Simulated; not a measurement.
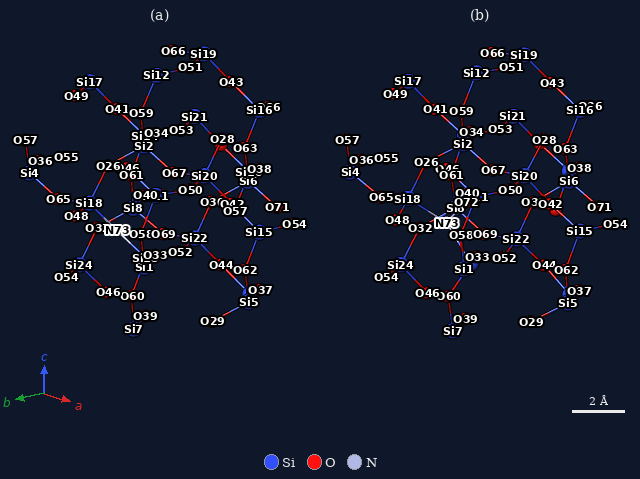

The structure of a defect cell of composition Si24O48N (cell charge +1) before (left) and after (right) a relaxation, at one scale.

The picture is a ball-and-stick view of the atoms within 5.8 Å of the atom that moves most (axes of the cell of the calculation (origin shifted)), seen from a free direction.

These are results of DFT, PBEsol, PAW, plane waves, not measurements. Settings: plane-wave cutoff 420 eV; k-point mesh 1 × 1 × 1; mesh shifted by (0.25, 0.25, 0.25); collinear spin; atoms relaxed in a fixed cell; force threshold 0.03 eV/Å; at most 80 steps.

### Describe what moved and what it gained.

After 10 geometry steps the energy has fallen by 6.486 eV per cell of the calculation. Largest force component: 3.8 eV/Å at the start, 0.025 eV/Å at the end. The atom that moves furthest is an O atom (0.68 Å along [−1 1 −1]). By element the largest moves are O 0.68 Å, N 0.50 Å, Si 0.29 Å. The cell stays as it was. Some distances before and after: N–O 2.308 → 1.221 Å, Si–Si 3.072 → 3.543 Å, O–Si 2.472 → 2.857 Å, N–Si 1.596 → 1.890 Å. New near contacts form, among them: N–O (2.31 → 1.22 Å). Among the angles between lasting bonds that change: O–Si–N 111.3° → 96.1°, O–Si–N 109.9° → 98.7°, O–Si–N 109.6° → 100.3°. The program noted that the starting moments weren't kept. The run may lie on a higher electronic state than the lowest, so the end point isn't shown to be the ground-state structure.

Limits of the set-up: the cell is charged, on a uniform background, and energies carry no finite-size correction.

A run of the PBEsol relaxation behind this (73 atoms in its input) took 11 s of wall time on one NVIDIA GB200 GPU, with 8 threads of Arm Neoverse V2. Launch command: `dft run in.yaml --threads 8 --pin off --max-ram 118750MiB --runs-dir r --events-out ev --progress --plain --backend cuda --devices 0, --max-vram 170GiB`. The host was shared, so the time is rough. The program was a development build.
